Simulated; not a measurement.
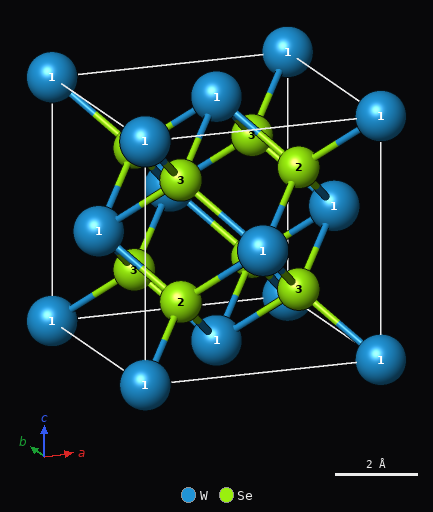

Starting structure of solid WSe2 (built on the fluorite type). Style: ball-and-stick. Shown: the conventional cell (4 times the calculation's cell), slightly off an axis. Lengths and directions refer to the drawn axes.

Computed with DFT, r2SCAN, plane waves, PAW.

Input file:
```yaml
crystal:
  lattice:
    - [0.0, 3.1058615553, 3.1058615553]
    - [3.1058615553, 0.0, 3.1058615553]
    - [3.1058615553, 3.1058615553, 0.0]
  atoms:
    - { symbol: W, position: [0.0, 0.0, 0.0] }
    - { symbol: Se, position: [0.25, 0.25, 0.25] }
    - { symbol: Se, position: [0.75, 0.75, 0.75] }
kpoints:
  mp_grid: { grid: [6, 6, 6] }
hamiltonian:
  xc: r2scan
scf:
  occupations: { method: fermi_dirac, width: 0.02 }
relax:
  f_tol: 0.005
  cell: {}
```

Question: What does the optimiser find from here?

Answer: The energy falls by 1.4 meV per atom in 2 accepted moves (5 points after the start). All forces vanish by symmetry, so only the cell relaxes. Pressure: −1.67 GPa at the start and 0.00 GPa at the end. The line search rejected the trial step at point 1 of the run, counted from 0. The SCF was repeated twice at an unchanged geometry on a basis and grid sized afresh for the cell, which shifted the energy by less than 0.05 meV per atom at most. No atom moves by more than 0.005 Å relative to the cell. Cell: a = b = c 6.212 → 6.185 Å (−0.4 %). Volume −1.3 %. Among the contacts that change: W1–Se2 2.690 → 2.678 Å. The space group stays Fm-3m (No. 225).

Step by step:

```json
{"step": "0", "E − E(0), meV/atom": "0.00", "pressure, GPa": "-1.67", "volume, Å³/atom": "19.974", "note": ""}
{"step": "1", "E − E(0), meV/atom": "0.83", "pressure, GPa": "2.30", "volume, Å³/atom": "19.391", "note": "rejected"}
{"step": "2", "E − E(0), meV/atom": "-1.40", "pressure, GPa": "-0.05", "volume, Å³/atom": "19.724", "note": ""}
{"step": "3", "E − E(0), meV/atom": "-1.36", "pressure, GPa": "-0.05", "volume, Å³/atom": "19.724", "note": "same geometry, new basis"}
{"step": "4", "E − E(0), meV/atom": "-1.36", "pressure, GPa": "0.00", "volume, Å³/atom": "19.717", "note": ""}
{"step": "5", "E − E(0), meV/atom": "-1.35", "pressure, GPa": "0.00", "volume, Å³/atom": "19.717", "note": "same geometry, new basis"}
```

Final geometry:

```xyz
3
Lattice="0.0000 3.0925 3.0925 3.0925 0.0000 3.0925 3.0925 3.0925 0.0000" Properties=species:S:1:pos:R:3 pbc="T T T"
W     0.0000    3.0925    3.0925
Se    1.5462    1.5462    1.5462
Se    4.6387    4.6387    4.6387
```

Time and hardware: the r2SCAN relaxation behind this (3 atoms in its input) took 9.3 s of wall time on 2 threads (processor not recorded). The program was a development build.
